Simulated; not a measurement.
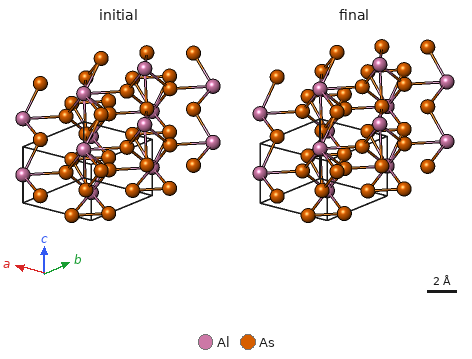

The structure of solid AlAs5 (a generated structure, set up in P-62m) (coarse preliminary run) before (left) and after (right) a relaxation, at one scale.

The picture is a ball-and-stick view of the cell of the calculation, repeated 1 × 2 × 2 with one cell outlined, seen from a free direction.

All numbers below come from DFT PBE, scalar-relativistic, plane waves, PAW. (plane-wave cutoff 420 eV; k-point mesh 6 × 6 × 4; occupations gaussian; smearing width 0.1 eV; no spin polarisation; cell and atoms relaxed; force threshold 0.04 eV/Å; at most 70 steps)

What changed between the two?

Answer. The atoms keep their places relative to the cell (all moves are under 0.005 Å). Cell: a = b 5.269 → 5.175 Å (−1.8 %), c 4.809 → 5.110 Å (+6.3 %). Volume +2.5 %. Near-neighbour distances that change, for instance: Al–As 2.836 → 2.950 Å, Al–As 3.042 → 2.988 Å, As–As 2.606 → 2.555 Å. Bond angles that change, for instance: Al–As–Al 115.9° → 120.0°, As–Al–As 115.9° → 120.0°. The space group stays P-62m (No. 189). Over 5 accepted moves (7 points after the start) the energy falls by 9.7 meV per atom. Largest force component: 0.15 eV/Å at the start, 0.0037 eV/Å at the end. Pressure: 0.91 GPa at the start and −0.01 GPa at the end. The line search rejected the trial step at point 4 of the run, counted from 0. The SCF was repeated once at an unchanged geometry on a basis and grid sized afresh for the cell, which shifted the energy by 0.2 meV per atom at most. Cost: 37 s on 1 thread of Intel(R) Xeon(R) 6975P-C (Granite Rapids), with other jobs on the host, peak memory 0.46 GiB.
